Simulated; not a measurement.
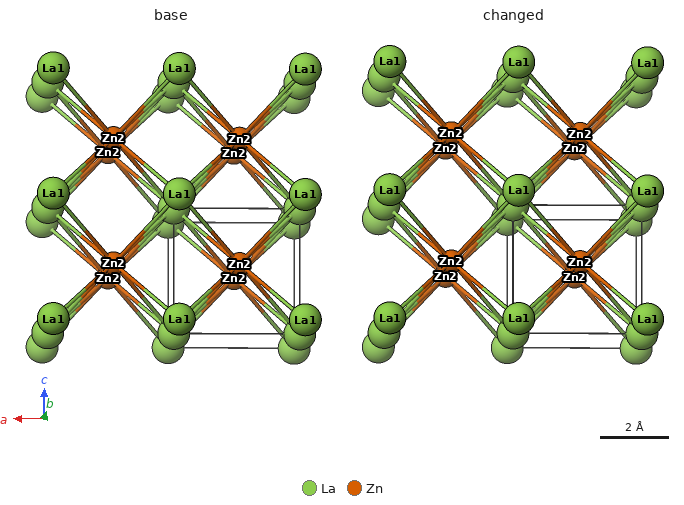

Left: crystalline LaZn (built on the CsCl type). Right: the same structure after one change, at the same scale. Style: ball-and-stick. Shown: the cell of the calculation, repeated 2 × 2 × 2 with one cell outlined, from a free direction.

These are results of DFT PBE, scalar-relativistic, plane waves, PAW, not measurements. (plane-wave cutoff 420 eV; k-point mesh 10 × 10 × 10; occupations gaussian; smearing width 0.05 eV; no spin polarisation)

### What distinguishes the right structure from the left one?

All lengths are scaled by +2.3 % (volume +7.0 %), the atoms keeping their fractional coordinates. No relaxation follows.

### What does the change do?

Near-neighbour distances before and after: La–Zn 3.258 → 3.333 Å. The space group stays Pm-3m (No. 221). The energy rises by 17.0 meV per atom. Pressure: 0.0 GPa before, −2.8 GPa after. All forces vanish by symmetry.

Run times: of two timed runs behind this (PBE single point; inputs of 2 atoms), the shorter took 1.9 s of wall time and the longer 2.1 s, on 2 threads of Arm Neoverse V1. The hosts were shared, and the program was a development build.
